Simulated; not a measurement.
# HfTe₂: geometry relaxation

HfTe₂ (P-3m1, 3 atoms in the cell), computed with DFT PBEsol, scalar-relativistic, plane waves, PAW, no spin polarisation.

The structure was built on a prototype by a generator; it need not be a known phase. Figures and captions count atoms from 1; the log counts them from 0 in places.

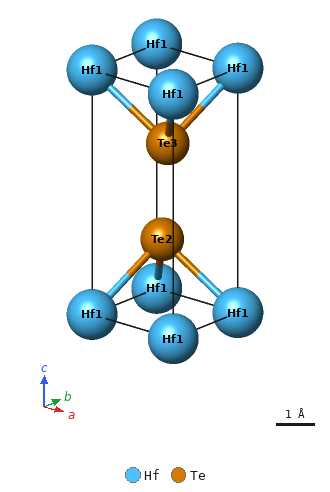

**Figure 1.** The structure as given in the input (ball-and-stick view of the cell of the calculation, seen at an oblique angle; atoms are numbered from 1 in the order of the input). An atom can appear more than once, as a periodic image.

**Input file**
```yaml
crystal:
  lattice:
    - [3.8760575096, 0.0, 0.0]
    - [-1.9380287548, 3.3567642698, 0.0]
    - [0.0, 0.0, 6.6135822793]
  atoms:
    - { symbol: Hf, position: [0.0, 0.0, 0.0] }
    - { symbol: Te, position: [0.3333333333, 0.6666666667, 0.2696110746] }
    - { symbol: Te, position: [0.6666666667, 0.3333333333, 0.7303889254] }
basis:
  ecutwfc: 420
  ecutrho_ratio: 4
kpoints:
  mp_grid: { grid: [10, 10, 6] }
hamiltonian:
  xc: pbesol
scf:
  occupations: { method: gaussian, width: 0.05 }
output:
  forces: true
  stress: true
  eigenvalues: true
relax:
  f_tol: 0.01
  max_steps: 30
  cell: { stress_tol: 0.04 }
```

Hardware: 4 threads of Arm Neoverse V2, 24 GiB of memory available, shared host.

Command:
```bash
dft run input.yaml --threads 4 --pin off --max-ram 8192MiB --backend cpu --events-out ev --progress --plain --runs-dir out
```

**Output**
```
Engine: dft, aarch64-unknown-linux-gnu
Pseudopotentials: kind: paw
Pseudopotential: Hf, paw, valence charge 26, recommended cutoff 420 eV (normal), Hf.paw
Pseudopotential: Te, paw, valence charge 16, recommended cutoff 420 eV (normal), Te.paw
Functional definition: PBEsol
  exchange = pbesol_x
  correlation = pbesol_c
Crystal: 3 atoms, lattice volume = 86.049 Å³
Basis set: ecut = 420 eV, 1691 PW (Γ), exchange–correlation on 54×54×90 points (8 copies of the dense FFT grid, shifted against one another)
Bands: 35, of which v1, the nominal top of the filled ones, is band 29 counted from 1 (28 counted from 0)
Symmetry: 12 space group operations
Space group: P-3m1 (ITA 164), of the structure as read, at distance tolerance 4.4e-5 Å
k-points: 72 of 600
Non-local potential: Hf, projectors of the file, l = 0: 3, l = 1: 2, l = 2: 2, l = 3: 3
Non-local potential: Te, projectors of the file, l = 0: 2, l = 1: 2, l = 2: 2, l = 3: 2
PAW form: soft (Blöchl's): semilocal exchange-correlation on the pseudo side does not see the compensation charge
PAW frozen core: Hf, regenerated for the run's functional, and the local potential with it (the file was generated under x = pbe(κ = 0.804, μ = 0.2195149727645171), c = pbe(β = 0.06672455060314922))
PAW frozen core: Te, regenerated for the run's functional, and the local potential with it (the file was generated under x = pbe(κ = 0.804, μ = 0.2195149727645171), c = pbe(β = 0.06672455060314922))
PAW one-centre angular grid: Hf, 590 points (default); XC on 64 Gauss nodes
PAW one-centre angular grid: Te, 590 points (default); XC on 64 Gauss nodes
Initial density: superposition of atomic densities (neutral atoms: chi_scale 0, normalization atom), corrected by the library's trained network
Initial wavefunctions: pseudopotential atomic-orbital guess
Functional: x = pbesol(κ = 0.804, μ = 0.12345679012345678), c = pbesol(β = 0.046)
SCF iter   1: F=—  HF=-29403.493322 eV  |F-HF|=—  |Δ(HF+E_count)|=         —  Δρ=2.84e-3  dr2=1.02e-2  ethr=1.77e-3  ⟨swp⟩=6.1  Hψ=9799  notcnv=0  defer=12
preconditioner: auto → LDOS  [metal: Δε(μ)=0.053 eV  Ē_g=11.515 eV  σ=0.050 eV  W_gap=0.47  n_scr=22 (ndim 8)  ℏωp=21.9 eV  f_vac=0.028  D(μ)=1.00/eV (n_scr^D=2)  β→1.0]
SCF iter   2: F=—  HF=-29403.491922 eV  |F-HF|=—  |Δ(HF+E_count)|=   1.40e-3  Δρ=1.49e-3  dr2=2.67e-3  ethr=1.76e-5  ⟨swp⟩=2.0  Hψ=5449  notcnv=0  defer=95
SCF iter   3: F=—  HF=-29403.490411 eV  |F-HF|=—  |Δ(HF+E_count)|=   1.51e-3  Δρ=3.61e-4  dr2=1.24e-4  ethr=4.61e-6  ⟨swp⟩=2.0  Hψ=4437  notcnv=0  defer=95
SCF iter   4: F=—  HF=-29403.490374 eV  |F-HF|=—  |Δ(HF+E_count)|=   3.76e-5  Δρ=1.39e-4  dr2=4.63e-5  ethr=2.13e-7  ⟨swp⟩=2.0  Hψ=4509  notcnv=0  defer=95
SCF iter   5: F=—  HF=-29403.490359 eV  |F-HF|=—  |Δ(HF+E_count)|=   1.47e-5  Δρ=2.31e-5  dr2=8.45e-7  ethr=7.99e-8  ⟨swp⟩=2.1  Hψ=3614  notcnv=0  defer=95
SCF iter   6: F=-29403.490359 eV  HF=-29403.490359 eV  |F-HF|=2.52e-8  |Δ(HF+E_count)|=   6.85e-8  Δρ=9.26e-6  dr2=6.46e-8  ethr=1.72e-10  ⟨swp⟩=9.3  Hψ=11273  notcnv=0
SCF 1 converged in 6 iterations: F = -29403.490359 eV  dr2 = 6.46e-8
  greatest PAW one-centre occupation: 0.998 electrons in one spin orbital (limit 2), on the Te atom at site 2 (counted from 0), in its partial waves of l = 2
relax step   1: F+E_penalty+E_count = -29403.49035896 eV  Δ(F+E_penalty+E_count) = +0.000e0 eV  max|allowed force component| = 5.843e-4 eV/Å  Δτ_max = 0.0000 Å  P = -0.003 GPa  Ω = 86.049 Å³  (6 SCF iters, dr2 threshold 1.00e-7 eV, accepted)
Initial density: handed on by an earlier stage of this run
Initial wavefunctions: pseudopotential atomic-orbital guess (no wavefunctions were taken with the density)
iter 1 solved again at ethr=3.15e-7 eV; its pass at ethr=3.10e-3 eV (dr2=1.83e-4 eV) is discarded
SCF iter   1: F=—  HF=-29403.490360 eV  |F-HF|=—  |Δ(HF+E_count)|=         —  Δρ=9.66e-6  dr2=7.67e-8  ethr=3.15e-7  ⟨swp⟩=3.7  Hψ=15613  notcnv=0
eigensolver tolerance schedule: the retry pair's looser diagonalisation over-reported the residual by 2379.43 of it (diagonalisation noise at 0.32 of the residual, at the tolerance the schedule requests for it); recorded, not acted on — ethr = c·dr2/N_el stays at c = 1.0e-1
preconditioner: auto → LDOS  [metal: Δε(μ)=0.014 eV  Ē_g=11.530 eV  σ=0.050 eV  W_gap=0.15  n_scr=22 (ndim 8)  ℏωp=21.9 eV  f_vac=0.026  D(μ)=0.97/eV (n_scr^D=2)  β→1.0]
SCF iter   2: F=—  HF=-29403.490359 eV  |F-HF|=—  |Δ(HF+E_count)|=   6.48e-7  Δρ=7.10e-6  dr2=1.44e-7  ethr=1.32e-10  ⟨swp⟩=3.1  Hψ=5376  notcnv=0
SCF iter   3: F=—  HF=-29403.490359 eV  |F-HF|=—  |Δ(HF+E_count)|=   3.55e-8  Δρ=1.32e-6  dr2=5.03e-9  ethr=1.32e-10  ⟨swp⟩=2.0  Hψ=4604  notcnv=0
SCF iter   4: F=—  HF=-29403.490359 eV  |F-HF|=—  |Δ(HF+E_count)|=   1.46e-9  Δρ=2.54e-7  dr2=6.67e-11  ethr=8.67e-12  ⟨swp⟩=2.0  Hψ=3673  notcnv=0
SCF iter   5: F=-29403.490359 eV  HF=-29403.490359 eV  |F-HF|=1.09e-11  |Δ(HF+E_count)|=    0.00e0  Δρ=6.43e-8  dr2=5.22e-12  ethr=1.00e-12  ⟨swp⟩=7.5  Hψ=13165  notcnv=0
SCF 2 converged in 5 iterations: F = -29403.490359 eV  dr2 = 5.22e-12
relax step   2: F+E_penalty+E_count = -29403.49035900 eV  Δ(F+E_penalty+E_count) = -3.774e-8 eV  max|allowed force component| = 6.344e-4 eV/Å  Δτ_max = 0.0000 Å  P = -0.003 GPa  Ω = 86.049 Å³  stress off target by 5.82e-3 GPa  SCF on the basis re-selected at this cell (its energy is not comparable with the rows above)  (5 SCF iters)
```

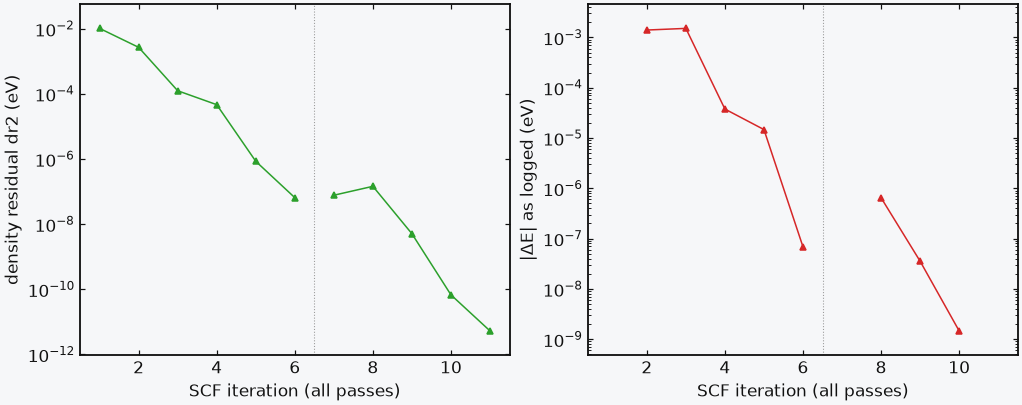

**Figure 2.** Convergence of the self-consistent field: density residual dr2 and size of the energy change against the SCF iteration. The dotted lines part the SCF passes of the relaxation: geometry steps, rejected trials and re-solves on a re-selected basis. The passes take 6 and 5 iterations.

```
basis re-selected at this cell: Δ(F+E_penalty+E_count) = -3.774e-8 eV, ΔP = -0.000 GPa vs the last step (what re-selecting the basis moved, of the pressure what is left beyond the Pulay correction that the steps carried, after the strain that the cell walked since its last selection, with what the two solves' SCF thresholds leave and, on support functions, any second-order correction that the steps lacked; it is no measure of the basis error at this ecutwfc). This SCF's stress stands 5.82e-3 GPa from its target on what of the cell is left free (relax.cell.stress_tol is 4.00e-2 GPa) and its largest allowed force component is 6.34e-4 eV/Å (relax.f_tol is 1.00e-2 eV/Å): within both
SCF converged after 5 iterations
Free energy (F): -29403.490359 eV
Harris-Foulkes:  -29403.490359 eV  (|F-HF|=1.09e-11)
Internal energy: -29403.489152 eV  (E = F + TS)
E sigma→0 (E₀):  -29403.489756 eV
Entropy (-TS):   -0.001207 eV (-0.402 meV/atom)
Fermi energy:    11.941022 eV
--- Per-component energies (eV) ---
  E_band       = -602.155794
  E_kinetic    = 784.701860
  E_local      = -9547.046300  (includes V_loc(G=0)·N_el)
  E_nonlocal   = -1853.992684
  E_hartree    = 4913.881285
  E_xc         = -544.540507
  E_vxc        = -474.552522  (∫ρ·V_xc dr)
  E_paw        = -15976.120733  (= ΣΔE_a)
  E_vpaw       = 660.971621  (= ΣTr[D̂ρ^β])
  E_aug_tail   = -0.000411  (compensation charges beyond the density's cutoff)
  E_ewald      = -7182.372385
  E_core_change = 2.000722  (= ΣΔE_core)
  E_smearing   = -0.001207  (= −TS)
  E_closure    = 0.000000  (closes the sum)
  Σ components = -29403.490359   (vs F -29403.490359, Δ=0.00e0)
--- Forces (eV/Å), atoms counted from 1 ---
  atom   1  Hf     0.00000000    -0.00000000     0.00000000
  atom   2  Te    -0.00000000     0.00000000     0.00063443
  atom   3  Te     0.00000000    -0.00000000    -0.00063443
  max |Σ_I F_I| component: 3.94e-31 eV/Å
--- Stress (GPa, compression-positive) ---
       -0.005817      -0.000000       0.000000
       -0.000000      -0.005817       0.000000
        0.000000       0.000000       0.001258
  P = ⅓ Tr σ = -0.0035 GPa (-0.035 kbar)
--- Band table (eV; the first three rows and the last of 72) ---
  k-point 0: bands = ["-50.7113", "-24.4808", "-24.4808", "-24.4802", "-24.4802", "-24.4627", "-24.4627", "-24.4623", "-24.4623", "-24.4615", "-24.4599", "-19.3502", "-19.3354", "-19.3354", "-0.7179", "-0.6907", "-0.6895", "-0.6766", "-0.6766", "-0.6709", "-0.6709", "-0.5517", "1.0876", "6.3435", "9.9133", "9.9133", "12.1984", "12.5617", "12.5617", "12.6171", "12.9514", "12.9514", "15.8187", "15.8187", "16.3824"]
  k-point 1: bands = ["-50.7113", "-24.4824", "-24.4824", "-24.4786", "-24.4786", "-24.4629", "-24.4629", "-24.4621", "-24.4621", "-24.4614", "-24.4601", "-19.3502", "-19.3354", "-19.3354", "-0.7199", "-0.6920", "-0.6895", "-0.6766", "-0.6766", "-0.6709", "-0.6709", "-0.4749", "0.9382", "6.6356", "9.9351", "9.9351", "11.2771", "12.4736", "12.4736", "12.9440", "12.9440", "13.0913", "15.9768", "15.9768", "16.4655"]
  k-point 2: bands = ["-50.7113", "-24.4837", "-24.4837", "-24.4773", "-24.4773", "-24.4631", "-24.4631", "-24.4619", "-24.4619", "-24.4611", "-24.4603", "-19.3503", "-19.3354", "-19.3354", "-0.7220", "-0.6930", "-0.6895", "-0.6766", "-0.6766", "-0.6709", "-0.6709", "-0.2676", "0.5953", "7.3915", "9.9812", "9.9812", "10.0165", "12.3084", "12.3084", "12.9279", "12.9279", "13.3406", "16.3096", "16.3096", "16.6966"]
  k-point 71: bands = ["-50.7089", "-24.4854", "-24.4805", "-24.4799", "-24.4755", "-24.4621", "-24.4616", "-24.4607", "-24.4601", "-24.4565", "-24.4563", "-19.4080", "-19.3896", "-19.3192", "-0.7026", "-0.7006", "-0.6862", "-0.6806", "-0.6772", "-0.6760", "-0.6699", "1.2871", "1.4072", "7.4605", "7.7724", "8.2816", "8.8414", "9.8865", "10.0166", "13.4073", "13.4700", "14.1841", "16.1149", "17.0188", "18.0062"]
--- Relaxed structure (1 steps of the walk, 1 accepted, 1 SCFs on fresh bases) ---
  F+E_penalty+E_count = -29403.49035900 eV   max|allowed force component| = 6.344e-4 eV/Å   (the final SCF, on the basis selected at the relaxed cell)
  cell:  # Å, volume = 86.0494 Å³
    - [3.8760575095751477, 0.0, 0.0]
    - [-1.9380287547875739, 3.356764269821523, 0.0]
    - [0.0, 0.0, 6.6135822793]
  atoms:
    - { symbol: Hf, position: [0.0, 0.0, 0.0] }
    - { symbol: Te, position: [0.3333333333333333, 0.6666666666666666, 0.2696110746] }
    - { symbol: Te, position: [0.6666666666666666, 0.3333333333333333, 0.7303889254] }
```

**Trajectory as extended XYZ (Å, eV, eV/Å), 2 frames, from step=1 to step=2**
```
3
Lattice="3.8761 0.0000 0.0000 -1.9380 3.3568 0.0000 0.0000 0.0000 6.6136" Properties=species:S:1:pos:R:3:forces:R:3 step=1 energy=-29403.49036 pressure_GPa=-0.00
Hf    0.0000    0.0000    0.0000    0.0000   0.0000   0.0000
Te    0.0000    2.2378    1.7831    0.0000   0.0000   0.0006
Te    1.9380    1.1189    4.8305    0.0000   0.0000  -0.0006
3
Lattice="3.8761 0.0000 0.0000 -1.9380 3.3568 0.0000 0.0000 0.0000 6.6136" Properties=species:S:1:pos:R:3:forces:R:3 step=2 energy=-29403.49036 pressure_GPa=-0.00
Hf    0.0000    0.0000    0.0000    0.0000   0.0000   0.0000
Te    0.0000    2.2378    1.7831    0.0000   0.0000   0.0006
Te    1.9380    1.1189    4.8305    0.0000   0.0000  -0.0006
```

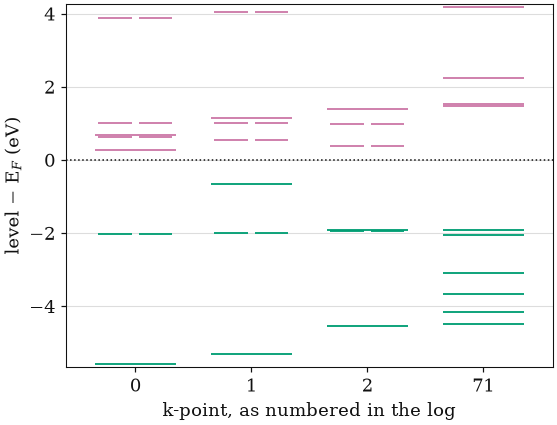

**Figure 3.** Kohn–Sham levels near the Fermi level (dotted) at the few k-points that the log prints; levels within 0.02 eV of each other stand side by side. The system is metallic on the full mesh.

**Key numbers**

- outcome: converged
- space group (tolerance 0.01 Å): P-3m1 (164)
- electrons treated: 58
- free energy: −29403.4904 eV
- Fermi energy: 11.941 eV
- gap on the k-point mesh: none (metallic)
- pressure: 0.00 GPa
- final volume: 86.05 Å³
- largest force (length of the vector) at the end: 0.001 eV/Å
- final cell: a = 3.876 Å, b = 3.876 Å, c = 6.614 Å, α = 90.00°, β = 90.00°, γ = 120.00°
- wall time: 6.4 s (CPU time 24 s)
- peak memory: 0.52 GiB

Spin–orbit coupling is left out, which matters for Hf.
